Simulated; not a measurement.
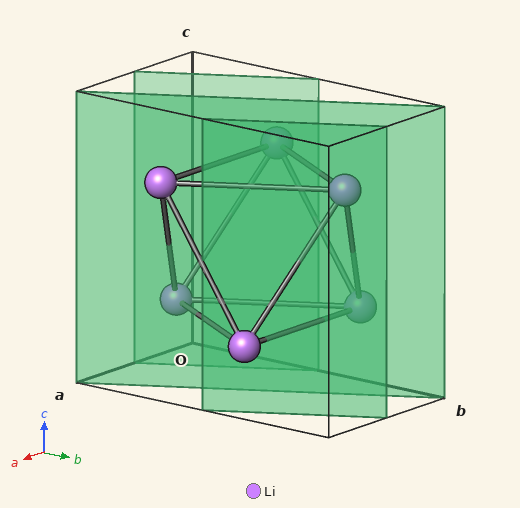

Every member of one family of equally spaced planes, hx + ky + lz = a whole number, that cuts the unit cell is shaded (one member passes through the origin O, touching the cell only at an edge or corner). Crystal: Li, the input geometry of an electronic-structure calculation (not necessarily at equilibrium); the starting structure was generated, so it need not be a known form of this composition. All values are computed from the atomic coordinates in the standard setting (tolerance 0.002 Å).

a = 3.048 Å, b = 5.293 Å, c = 4.966 Å, α = 90.00°, β = 90.03°, γ = 90.00°.

What are the Miller indices?

Answer. (2 2 0); the opposite sign names the same planes. The member next to the origin meets the axes a at 1/2, b at 1/2, c never.

What is the spacing?

Answer. d = 1.320 Å.

Which atoms of the cell lie in these planes (within 0.03 Å)?

Answer. No atom.

The run behind this (2 atoms in its input) took 10 s on 2 threads of AMD EPYC 7R13 (Zen 3). The host was shared with other jobs. The program was a development build.
